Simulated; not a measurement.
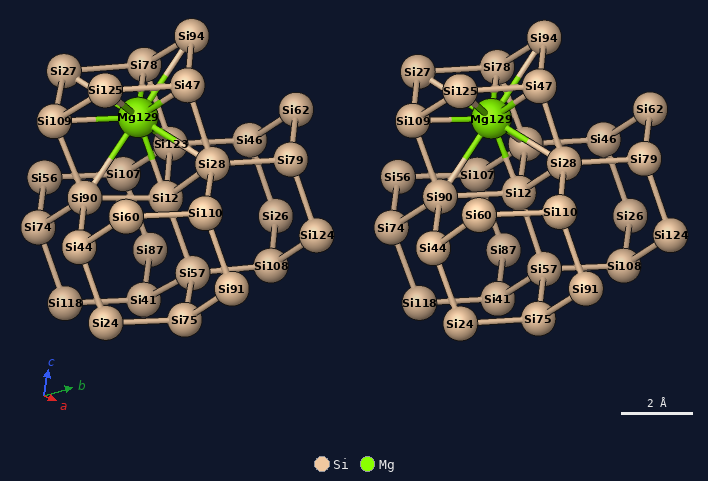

Two geometries of a defect cell of composition Si$_{128}$Mg, drawn at one scale. One is the start of a relaxation, the other its converged end. Style: ball-and-stick. Shown: the atoms within 5.0 Å of the atom that moves most (axes of the cell of the calculation (origin shifted)), slightly off an axis.

Method: DFT, PBEsol, PAW, plane waves. Set-up: plane-wave cutoff 420 eV; k-point mesh 1 × 1 × 1; mesh shifted by (0.25, 0.25, 0.25); collinear spin; atoms relaxed in a fixed cell; force threshold 0.03 eV/Å; at most 80 steps.

**Which geometry has the lower energy?**

The left one is the relaxed one. The largest moves, 0.15 Å, are those of Si12 and Si63. Si12 goes roughly along [2 0 −3]. By element the largest moves are Si 0.15 Å, Mg 0.04 Å. The lattice vectors keep their values. Near-neighbour distances that change, for instance: Si12–Mg129 2.319 → 2.495 Å, Si109–Mg129 2.342 → 2.497 Å, Si78–Mg129 2.393 → 2.496 Å, Si90–Mg129 2.651 → 2.746 Å. Among the angles between lasting bonds that change: Si12–Si123–Si78 108.7° → 114.6°, Si12–Si90–Si109 110.2° → 114.7°, Si12–Si90–Si74 112.0° → 107.9°. After 4 geometry steps the energy has fallen by 1.555 eV per cell of the calculation. The largest force component goes from 1.3 to 0.022 eV/Å. The program noted that the starting moments weren't kept.

Cost: the run behind this (129 atoms in its input, 3 SCF iterations) took 7.8 s of wall time on one NVIDIA GB200 GPU, with 8 threads of Arm Neoverse V2. Launch command: `dft run in.yaml --threads 8 --pin off --max-ram 118750MiB --runs-dir r --events-out ev --progress --plain --backend cuda --devices 0, --max-vram 170GiB`. The host was shared with other jobs. The program was a development build.
